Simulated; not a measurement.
**Rh: geometry relaxation**

System: Rh (P6₃/mmc, 2 atoms in the cell).
Method: DFT, LDA, PAW with the program's default frozen-core files, scalar-relativistic, no spin polarisation.

Its volume is 0.68 times that of the source entry. It belongs to a series of runs on one base structure; here: shape and atoms relaxed at 0.68 of the volume. Figures and captions count atoms from 1; the log counts them from 0 in places.

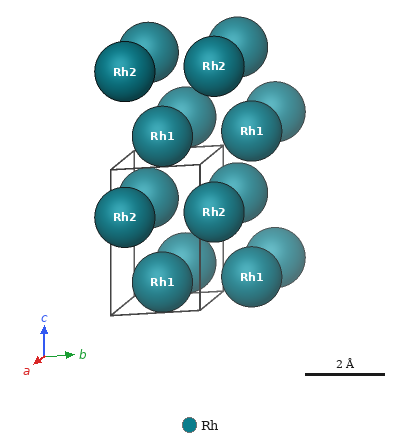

**Figure 1.** The starting structure (spheres-only view of the cell of the calculation, repeated 2 × 2 × 2, seen slightly off an axis; atoms are numbered from 1 in the order of the input). An atom can appear more than once, as a periodic image.

### Input file
```yaml
crystal:
  lattice:
    - [2.3475553792, 0.0, 0.0]
    - [-1.1737776896, 2.0330425952, 0.0]
    - [0.0, 0.0, 3.7841984813]
  atoms:
    - { symbol: Rh, position: [0.3333333333, 0.6666666667, 0.25] }
    - { symbol: Rh, position: [0.6666666667, 0.3333333333, 0.75] }
kpoints:
  mp_grid: { grid: [16, 16, 9] }
scf:
  occupations: { method: fermi_dirac, width: 0.08 }
hamiltonian:
  xc: lda
  pseudopotentials: { kind: paw }
output:
  forces: true
  stress: true
  write_density: true
  write_potential: true
  elf: true
  volumetric_format: npy
relax:
  f_tol: 0.005
  max_steps: 30
  cell: { stress_tol: 0.23, fix: [volume] }
```

Machine: 1 thread of Arm Neoverse V1, 112 GiB of memory available, shared host.

Launched with:
```bash
dft run input.yaml --threads 1 --pin off --max-ram 2048MiB --backend cpu --events-out ev --progress --plain --runs-dir out
```

### What the program printed
```
Engine: dft, aarch64-unknown-linux-gnu
Pseudopotentials: kind: paw
Pseudopotential: Rh, paw, valence charge 17, recommended cutoff 420 eV (normal), Rh.paw
Functional definition: SPW92
  exchange = slater_x
  correlation = pw_c
Crystal: 2 atoms, lattice volume = 18.061 Å³
Basis set: ecut = 420 eV, 337 PW (Γ)
Bands: 21, of which v1, the nominal top of the filled ones, is band 17 counted from 1 (16 counted from 0)
Symmetry: 24 space group operations
Space group: P63/mmc (ITA 194), of the structure as read, at distance tolerance 2.6e-5 Å
k-points: 150 of 2304
Non-local potential: Rh, projectors of the file, l = 0: 3, l = 1: 2, l = 2: 2, l = 3: 1
PAW form: soft (Blöchl's): semilocal exchange-correlation on the pseudo side does not see the compensation charge
PAW frozen core: Rh, regenerated for the run's functional, and the local potential with it (the file was generated under x = pbe(κ = 0.804, μ = 0.2195149727645171), c = pbe(β = 0.06672455060314922))
PAW one-centre angular grid: Rh, 590 points (default); XC on 64 Gauss nodes
Initial density: superposition of atomic densities (neutral atoms: chi_scale 0, normalization atom), corrected by the library's trained network
Initial wavefunctions: pseudopotential atomic-orbital guess
Functional: x = slater, c = lda
SCF iter   1: F=—  HF=-12551.565078 eV  |F-HF|=—  |Δ(HF+E_count)|=         —  Δρ=2.35e-2  dr2=2.29e-2  ethr=1.77e-3  ⟨swp⟩=5.2  Hψ=13645  notcnv=0
preconditioner: auto → none  [metal: Δε(μ)=0.018 eV  Ē_g=12.173 eV  σ=0.080 eV  W_gap=0.06  n_scr=2 (ndim 8)  ℏωp=37.1 eV  f_vac=0.000  D(μ)=1.42/eV (n_scr^D=22)  sad-step TF]
SCF iter   2: F=—  HF=-12551.560229 eV  |F-HF|=—  |Δ(HF+E_count)|=   4.85e-3  Δρ=1.23e-2  dr2=6.11e-3  ethr=6.73e-5  ⟨swp⟩=1.5  Hψ=4841  notcnv=0
SCF iter   3: F=—  HF=-12551.560022 eV  |F-HF|=—  |Δ(HF+E_count)|=   2.06e-4  Δρ=9.32e-4  dr2=7.15e-5  ethr=1.80e-5  ⟨swp⟩=2.9  Hψ=5872  notcnv=0
SCF iter   4: F=—  HF=-12551.560020 eV  |F-HF|=—  |Δ(HF+E_count)|=   2.26e-6  Δρ=2.28e-4  dr2=4.20e-6  ethr=2.10e-7  ⟨swp⟩=2.0  Hψ=5713  notcnv=0
SCF iter   5: F=—  HF=-12551.560019 eV  |F-HF|=—  |Δ(HF+E_count)|=   8.38e-7  Δρ=7.74e-5  dr2=5.11e-7  ethr=1.24e-8  ⟨swp⟩=2.8  Hψ=5669  notcnv=0
SCF iter   6: F=-12551.560019 eV  HF=-12551.560019 eV  |F-HF|=9.40e-9  |Δ(HF+E_count)|=   1.20e-7  Δρ=1.29e-5  dr2=1.48e-8  ethr=2.94e-10  ⟨swp⟩=9.3  Hψ=20723  notcnv=0
SCF 1 converged in 6 iterations: F = -12551.560019 eV  dr2 = 1.48e-8
  greatest PAW one-centre occupation: 1.000 electrons in one spin orbital (limit 2), on the Rh atom at site 1 (counted from 0), in its partial waves of l = 0
relax step   1: F+E_penalty+E_count = -12551.56001926 eV  Δ(F+E_penalty+E_count) = +0.000e0 eV  max|allowed force component| = 3.701e-17 eV/Å  Δτ_max = 0.0000 Å  P = +310.590 GPa  Ω = 18.061 Å³  fix = [volume]  reactions: volume +310.590 GPa  (6 SCF iters, dr2 threshold 1.00e-7 eV, accepted)
Initial density: handed on by an earlier stage of this run
Initial wavefunctions: those handed on with the density
iter 1 solved again at ethr=2.42e-7 eV; its pass at ethr=3.10e-3 eV (dr2=8.24e-5 eV) is discarded
SCF iter   1: F=—  HF=-12551.562808 eV  |F-HF|=—  |Δ(HF+E_count)|=         —  Δρ=1.54e-3  dr2=7.70e-5  ethr=2.42e-7  ⟨swp⟩=2.1  Hψ=18664  notcnv=0
preconditioner: auto → none  [metal: Δε(μ)=0.012 eV  Ē_g=12.155 eV  σ=0.080 eV  W_gap=0.04  n_scr=2 (ndim 8)  ℏωp=37.1 eV  f_vac=0.000  D(μ)=1.50/eV (n_scr^D=22)]
SCF iter   2: F=—  HF=-12551.562785 eV  |F-HF|=—  |Δ(HF+E_count)|=   2.30e-5  Δρ=6.02e-4  dr2=8.90e-6  ethr=2.27e-7  ⟨swp⟩=1.5  Hψ=4194  notcnv=0
iter 3 did not close the SCF: its close was put off for the readings that it lacked (scf_convergence_deferred on its scf_iter line)
SCF iter   3: F=-12551.562784 eV  HF=-12551.562784 eV  |F-HF|=3.72e-9  |Δ(HF+E_count)|=   1.72e-6  Δρ=9.55e-5  dr2=1.95e-7  ethr=2.62e-8  ⟨swp⟩=2.0  Hψ=5599  notcnv=0
iter 4 did not close the SCF: its close was put off for the readings that it lacked (scf_convergence_deferred on its scf_iter line)
SCF iter   4: F=-12551.562784 eV  HF=-12551.562784 eV  |F-HF|=5.80e-9  |Δ(HF+E_count)|=   1.45e-8  Δρ=9.90e-6  dr2=8.44e-9  ethr=5.73e-10  ⟨swp⟩=2.5  Hψ=5725  notcnv=0
iter 5 did not close the SCF: its close was put off for the readings that it lacked (scf_convergence_deferred on its scf_iter line)
SCF iter   5: F=-12551.562784 eV  HF=-12551.562784 eV  |F-HF|=2.55e-11  |Δ(HF+E_count)|=   2.58e-9  Δρ=2.00e-6  dr2=1.56e-10  ethr=2.48e-11  ⟨swp⟩=2.1  Hψ=5220  notcnv=0
SCF iter   6: F=-12551.562784 eV  HF=-12551.562784 eV  |F-HF|=0.00e0  |Δ(HF+E_count)|=  5.46e-11  Δρ=3.11e-7  dr2=3.64e-12  ethr=1.00e-12  ⟨swp⟩=5.2  Hψ=16092  notcnv=0
SCF 2 converged in 6 iterations: F = -12551.562784 eV  dr2 = 3.64e-12
relax step   2: F+E_penalty+E_count = -12551.56278360 eV  Δ(F+E_penalty+E_count) = -2.764e-3 eV  max|allowed force component| = 1.850e-17 eV/Å  Δτ_max = 0.0000 Å  P = +310.445 GPa  Ω = 18.061 Å³  energy of the carried Pulay correction = -1.924e-6 eV  fix = [volume]  reactions: volume +310.445 GPa  (6 SCF iters, dr2 threshold 2.00e-7 eV, accepted)
Initial wavefunctions: pseudopotential atomic-orbital guess (no wavefunctions were taken with the density)
iter 1 solved again at ethr=1.78e-8 eV; its pass at ethr=3.10e-3 eV (dr2=6.06e-6 eV) is discarded
SCF iter   1: F=—  HF=-12551.562780 eV  |F-HF|=—  |Δ(HF+E_count)|=         —  Δρ=1.57e-5  dr2=3.64e-9  ethr=1.78e-8  ⟨swp⟩=4.3  Hψ=23858  notcnv=0
preconditioner: auto → none  [metal: Δε(μ)=0.014 eV  Ē_g=12.155 eV  σ=0.080 eV  W_gap=0.04  n_scr=2 (ndim 8)  ℏωp=37.1 eV  f_vac=0.000  D(μ)=1.50/eV (n_scr^D=22)]
SCF iter   2: F=—  HF=-12551.562779 eV  |F-HF|=—  |Δ(HF+E_count)|=   9.69e-7  Δρ=7.66e-6  dr2=8.58e-10  ethr=1.07e-11  ⟨swp⟩=3.4  Hψ=6347  notcnv=0
iter 3 did not close the SCF: its close was put off for the readings that it lacked (scf_convergence_deferred on its scf_iter line)
SCF iter   3: F=-12551.562779 eV  HF=-12551.562779 eV  |F-HF|=0.00e0  |Δ(HF+E_count)|=  8.80e-10  Δρ=3.08e-7  dr2=3.47e-12  ethr=2.52e-12  ⟨swp⟩=1.1  Hψ=3194  notcnv=0
iter 4 did not close the SCF: its close was put off for the readings that it lacked (scf_convergence_deferred on its scf_iter line)
SCF iter   4: F=-12551.562779 eV  HF=-12551.562779 eV  |F-HF|=7.28e-12  |Δ(HF+E_count)|=  3.64e-12  Δρ=9.13e-8  dr2=3.63e-13  ethr=1.00e-12  ⟨swp⟩=1.0  Hψ=3152  notcnv=0
iter 5 did not close the SCF: its close was put off for the readings that it lacked (scf_convergence_deferred on its scf_iter line)
SCF iter   5: F=-12551.562779 eV  HF=-12551.562779 eV  |F-HF|=1.82e-12  |Δ(HF+E_count)|=  5.46e-12  Δρ=2.07e-8  dr2=4.03e-14  ethr=1.00e-12  ⟨swp⟩=1.0  Hψ=3150  notcnv=0
iter 6 did not close the SCF: its close was put off for the readings that it lacked (scf_convergence_deferred on its scf_iter line)
SCF iter   6: F=-12551.562779 eV  HF=-12551.562779 eV  |F-HF|=1.82e-12  |Δ(HF+E_count)|=  1.82e-12  Δρ=4.56e-9  dr2=1.68e-15  ethr=1.00e-12  ⟨swp⟩=1.0  Hψ=3150  notcnv=0
SCF iter   7: F=-12551.562779 eV  HF=-12551.562779 eV  |F-HF|=3.64e-12  |Δ(HF+E_count)|=    0.00e0  Δρ=2.01e-9  dr2=1.69e-16  ethr=1.00e-12  ⟨swp⟩=3.1  Hψ=9868  notcnv=0
SCF 3 converged in 7 iterations: F = -12551.562779 eV  dr2 = 1.69e-16
relax step   3: F+E_penalty+E_count = -12551.56277947 eV  Δ(F+E_penalty+E_count) = +4.126e-6 eV  max|allowed force component| = 1.850e-17 eV/Å  Δτ_max = 0.0000 Å  P = +310.446 GPa  Ω = 18.061 Å³  fix = [volume]  reactions: volume +310.446 GPa  stress off target by 3.10e-2 GPa on what of the cell is left free  SCF on the basis re-selected at this cell (its energy is not comparable with the rows above)  (7 SCF iters)
```

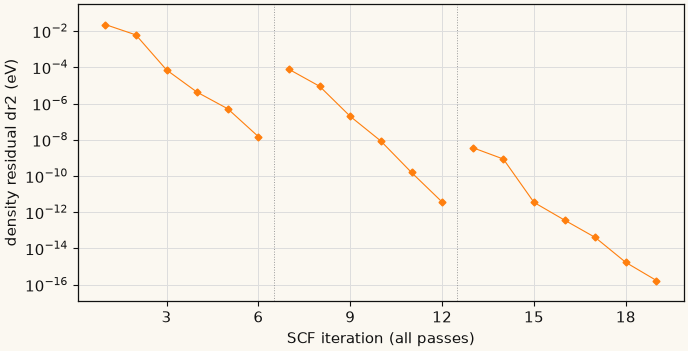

**Figure 2.** Convergence of the self-consistent field: density residual dr2 against the SCF iteration. The dotted lines part the SCF passes of the relaxation: geometry steps, rejected trials and re-solves on a re-selected basis. The passes take 6, 6 and 7 iterations.

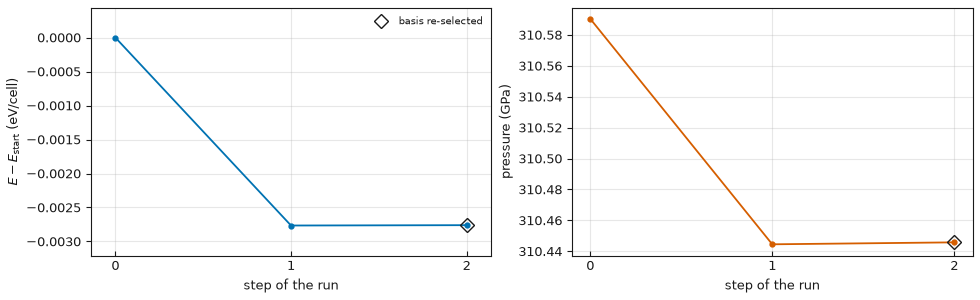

**Figure 3.** Progress of the relaxation, step by step (the first geometry is step 0 here and step 1 in the log).

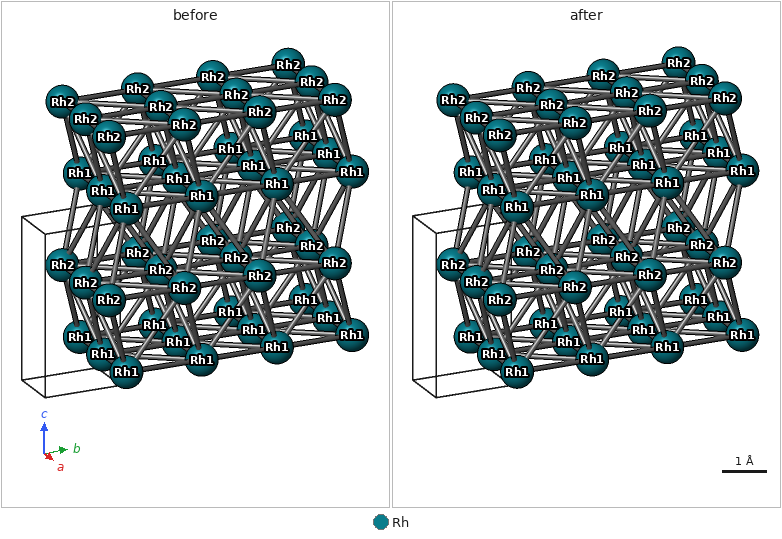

**Figure 4.** Before (left) and after (right) the relaxation, at one scale (ball-and-stick view of the cell of the calculation, repeated 3 × 4 × 2, seen slightly off an axis). Over 1 geometry step the energy falls by 2.8 meV per cell of the calculation. All forces vanish by symmetry, so only the cell relaxes. Pressure: 310.59 GPa at the start and 310.45 GPa at the end. No atom moves by more than 0.005 Å relative to the cell. The drawn cell changes at constant volume: a = b 2.348 → 2.342 Å (−0.3 %), c 3.784 → 3.803 Å (+0.5 %). Among the contacts that change: Rh1–Rh1 2.348 → 2.342 Å, Rh1–Rh2 2.327 → 2.333 Å. The space group stays P6_3/mmc (No. 194). A last SCF at the same geometry on a re-selected plane-wave basis shifts the energy by +0.0 meV per cell of the calculation. (Atoms are counted from 1 in the order of the input.)

```
basis re-selected at this cell: Δ(F+E_penalty+E_count) = +4.126e-6 eV, ΔP = +0.001 GPa vs the last step (what re-selecting the basis moved, of the pressure what is left beyond the Pulay correction that the steps carried, after the strain that the cell walked since its last selection, with what the two solves' SCF thresholds leave and, on support functions, any second-order correction that the steps lacked; it is no measure of the basis error at this ecutwfc). This SCF's stress stands 3.10e-2 GPa from its target on what of the cell is left free (relax.cell.stress_tol is 2.30e-1 GPa) and its largest allowed force component is 1.85e-17 eV/Å (relax.f_tol is 5.00e-3 eV/Å): within both
SCF converged after 7 iterations
Free energy (F): -12551.562779 eV
Harris-Foulkes:  -12551.562779 eV  (|F-HF|=3.64e-12)
Internal energy: -12551.530891 eV  (E = F + TS)
E sigma→0 (E₀):  -12551.546835 eV
Entropy (-TS):   -0.031888 eV (-15.944 meV/atom)
Fermi energy:    37.225071 eV
--- Per-component energies (eV) ---
  E_band       = 258.597389
  E_kinetic    = 1196.674263
  E_local      = -2100.653095  (includes V_loc(G=0)·N_el)
  E_nonlocal   = 731.731752
  E_hartree    = 781.962892
  E_xc         = -456.653115
  E_vxc        = -576.605591  (∫ρ·V_xc dr)
  E_paw        = -6934.183649  (= ΣΔE_a)
  E_vpaw       = -556.477168  (= ΣTr[D̂ρ^β])
  E_aug_tail   = 0.001443  (compensation charges beyond the density's cutoff)
  E_ewald      = -5771.656347
  E_core_change = 1.244964  (= ΣΔE_core)
  E_smearing   = -0.031888  (= −TS)
  E_closure    = -0.000000  (closes the sum)
  Σ components = -12551.562779   (vs F -12551.562779, Δ=0.00e0)
--- Forces (eV/Å), atoms counted from 1 ---
  atom   1  Rh    -0.00000000     0.00000000     0.00000000
  atom   2  Rh    -0.00000000    -0.00000000     0.00000000
  max |Σ_I F_I| component: 1.85e-17 eV/Å
--- Stress (GPa, compression-positive) ---
      310.430300       0.000000       0.000000
        0.000000     310.430300       0.000000
        0.000000       0.000000     310.476773
  P = ⅓ Tr σ = 310.4458 GPa (3104.458 kbar)
--- Band table (eV; the first three rows and the last of 150) ---
  k-point 0: bands = ["-43.6206", "-42.9690", "-12.8896", "-10.3579", "-10.3579", "-9.9805", "-9.9805", "-9.9790", "25.8812", "26.4011", "31.1927", "31.3180", "31.3180", "32.3589", "32.3589", "33.5582", "33.5582", "37.3980", "37.3980", "37.9056", "50.8254"]
  k-point 1: bands = ["-43.6016", "-42.9894", "-12.8083", "-10.3467", "-10.3467", "-10.0748", "-9.9921", "-9.9921", "26.0779", "26.4855", "31.1033", "31.2265", "31.2265", "32.2447", "32.2447", "33.8155", "33.8155", "37.3420", "37.4125", "37.4125", "51.2724"]
  k-point 2: bands = ["-43.5469", "-43.0480", "-12.5725", "-10.3472", "-10.3144", "-10.3144", "-10.0253", "-10.0253", "26.6126", "26.7263", "30.8995", "31.0720", "31.0720", "31.9550", "31.9550", "34.4478", "34.4478", "35.9492", "37.3875", "37.3875", "50.7626"]
  k-point 149: bands = ["-42.8337", "-42.8248", "-12.3054", "-12.2946", "-11.7339", "-11.5862", "-10.5079", "-10.4770", "28.0930", "28.1753", "29.0988", "29.6189", "31.6062", "31.7854", "33.4373", "33.7520", "37.5130", "37.7304", "47.7359", "48.1290", "51.2593"]
--- Relaxed structure (2 steps of the walk, 2 accepted, 1 SCFs on fresh bases) ---
  F+E_penalty+E_count = -12551.56277947 eV   max|allowed force component| = 1.850e-17 eV/Å   (the final SCF, on the basis selected at the relaxed cell)
  cell:  # Å, volume = 18.0608 Å³
    - [2.3416541677118867, 0.0, 0.0]
    - [-1.1708270838559434, 2.0279319961162003, 0.0]
    - [0.0, 0.0, 3.8032956601868184]
  atoms:
    - { symbol: Rh, position: [0.33333333333333337, 0.6666666666666667, 0.25] }
    - { symbol: Rh, position: [0.6666666666666667, 0.33333333333333337, 0.75] }
```

### File rho_z.tsv
```
# z_ang	rho[e/angstrom^3]
# format = dft-planar-average/11
# lattice	2.341654168	0.000000000	0.000000000
# lattice	-1.170827084	2.027931996	0.000000000
# lattice	0.000000000	0.000000000	3.803295660
# sites	2
# site	45	-0.000000000	1.351954664	0.950823915
# site	45	1.170827084	0.675977332	2.852471745
0.000000	6.551677e-1
0.140863	7.390103e-1
0.281726	1.026171e0
0.422588	1.527487e0
0.563451	2.173216e0
0.704314	2.813651e0
0.845177	3.255579e0
0.986040	3.352709e0
1.126902	3.070480e0
1.267765	2.506335e0
1.408628	1.839632e0
1.549491	1.252756e0
1.690354	8.544153e-1
1.831216	6.751764e-1
1.972079	6.751764e-1
2.112942	8.544153e-1
2.253805	1.252756e0
2.394668	1.839632e0
2.535530	2.506335e0
2.676393	3.070480e0
2.817256	3.352709e0
2.958119	3.255579e0
3.098982	2.813651e0
3.239844	2.173216e0
3.380707	1.527487e0
3.521570	1.026171e0
3.662433	7.390103e-1
```

### File v_z.tsv
```
# z_ang	v_es[eV]	v_tot[eV]
# format = dft-planar-average/11
# xc	lda
# density_cutoff_ev	1680
# datasets	Rh=:simpson_from_first_knot:soft:shift=-1665270
# lattice	2.341654168	0.000000000	0.000000000
# lattice	-1.170827084	2.027931996	0.000000000
# lattice	0.000000000	0.000000000	3.803295660
# sites	2
# site	45	-0.000000000	1.351954664	0.950823915
# site	45	1.170827084	0.675977332	2.852471745
0.000000	2.890562e1	1.504835e1
0.140863	2.704331e1	1.285577e1
0.281726	2.218194e1	7.097933e0
0.422588	1.574069e1	-5.765227e-1
0.563451	9.227286e0	-8.385180e0
0.704314	3.939935e0	-1.476605e1
0.845177	7.321766e-1	-1.865427e1
0.986040	6.980938e-2	-1.945905e1
1.126902	2.037336e0	-1.707061e1
1.267765	6.367866e0	-1.183150e1
1.408628	1.240124e1	-4.573069e0
1.549491	1.906529e1	3.389845e0
1.690354	2.490241e1	1.032507e1
1.831216	2.842577e1	1.448432e1
1.972079	2.842577e1	1.448432e1
2.112942	2.490241e1	1.032507e1
2.253805	1.906529e1	3.389845e0
2.394668	1.240124e1	-4.573069e0
2.535530	6.367866e0	-1.183150e1
2.676393	2.037336e0	-1.707061e1
2.817256	6.980938e-2	-1.945905e1
2.958119	7.321766e-1	-1.865427e1
3.098982	3.939935e0	-1.476605e1
3.239844	9.227286e0	-8.385180e0
3.380707	1.574069e1	-5.765227e-1
3.521570	2.218194e1	7.097933e0
3.662433	2.704331e1	1.285577e1
```

### Trajectory as extended XYZ (Å, eV, eV/Å), 3 frames, from step=1 to step=3
```
2
Lattice="2.3476 0.0000 0.0000 -1.1738 2.0330 0.0000 0.0000 0.0000 3.7842" Properties=species:S:1:pos:R:3:forces:R:3 step=1 energy=-12551.56002 pressure_GPa=310.59
Rh    0.0000    1.3554    0.9460    0.0000   0.0000   0.0000
Rh    1.1738    0.6777    2.8381    0.0000   0.0000   0.0000
2
Lattice="2.3417 0.0000 0.0000 -1.1708 2.0279 0.0000 0.0000 0.0000 3.8033" Properties=species:S:1:pos:R:3:forces:R:3 step=2 energy=-12551.56278 pressure_GPa=310.44
Rh    0.0000    1.3520    0.9508    0.0000   0.0000   0.0000
Rh    1.1708    0.6760    2.8525    0.0000   0.0000   0.0000
2
Lattice="2.3417 0.0000 0.0000 -1.1708 2.0279 0.0000 0.0000 0.0000 3.8033" Properties=species:S:1:pos:R:3:forces:R:3 step=3 energy=-12551.56278 pressure_GPa=310.45
Rh    0.0000    1.3520    0.9508    0.0000   0.0000   0.0000
Rh    1.1708    0.6760    2.8525    0.0000   0.0000   0.0000
```

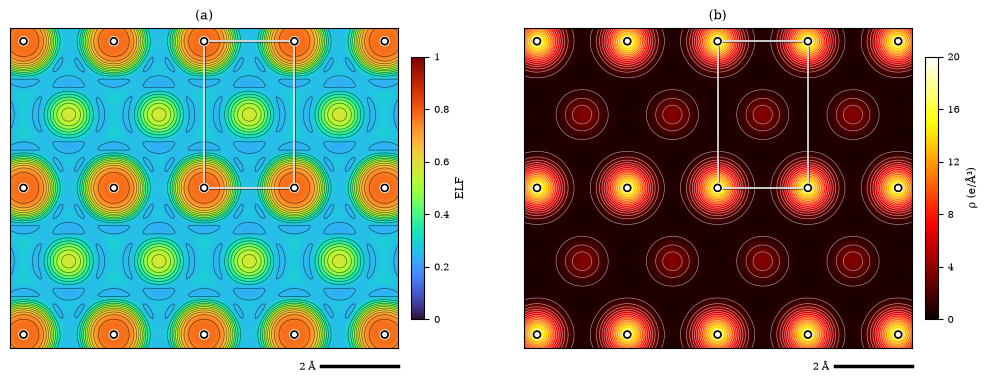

**Figure 5.** (a) electron localisation function; (b) valence electron density on the (100) plane of the conventional cell. Circles mark the nuclei in the plane (Rh). The section cuts through Rh sites. Rh–Rh (2.34 Å): ρ is about 0.75 e/Å³ halfway; the ELF is about 0.25 at the midpoint; no shared electron pair. Away from the nuclei the density in this plane falls to 0.5 e/Å³ at its lowest. The strong features right at Rh lie inside the PAW spheres (semicore, d or f shells) and say nothing about bonding. The fields are those of the smooth PAW valence density.

### Summary

```csv
quantity,value
outcome,converged
space group (tolerance 0.01 Å),P6₃/mmc (194)
electrons treated,34
free energy,−12551.5628 eV
Fermi energy,37.225 eV
pressure,310.45 GPa
final volume,18.06 Å³
largest force (length of the vector) at the end,under 0.001 eV/Å
final cell,"a = 2.342 Å, b = 2.342 Å, c = 3.803 Å, α = 90.00°, β = 90.00°, γ = 120.00°"
wall time,12 s
peak memory,0.33 GiB
```

### Notes

The cell is under a pressure of 310 GPa at this level, so it is not at its equilibrium volume.
